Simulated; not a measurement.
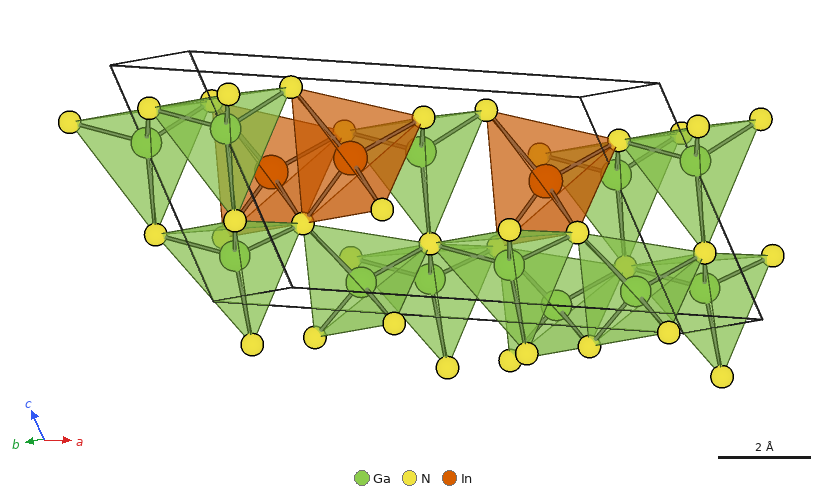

The figure gives a polyhedral picture of the atoms, viewed from a general direction. The parallelepiped is the conventional unit cell. A few atoms beyond the faces are included.

InGa$_{3}$N$_{4}$, space group Cm (No. 8), a = 12.06 Å, b = 3.27 Å, c = 5.68 Å, α = 90.00°, β = 117.80°, γ = 90.00°.

Theory: difference of finished runs, DFT, PBE, plane waves, PAW. Numerical settings: plane waves up to 420 eV.

Is the electronic structure metallic or gapped?

A semiconductor at this level, with a gap of 1.03 eV.

The initial geometry was a structure type filled with these elements by a generator (whether the compound takes this form wasn't checked). Earlier steps of the study, as a rule a relaxation of our own, may have changed the cell and positions, so they can lie some per cent off the listed ones. The program was used for an electronic-structure calculation on it.
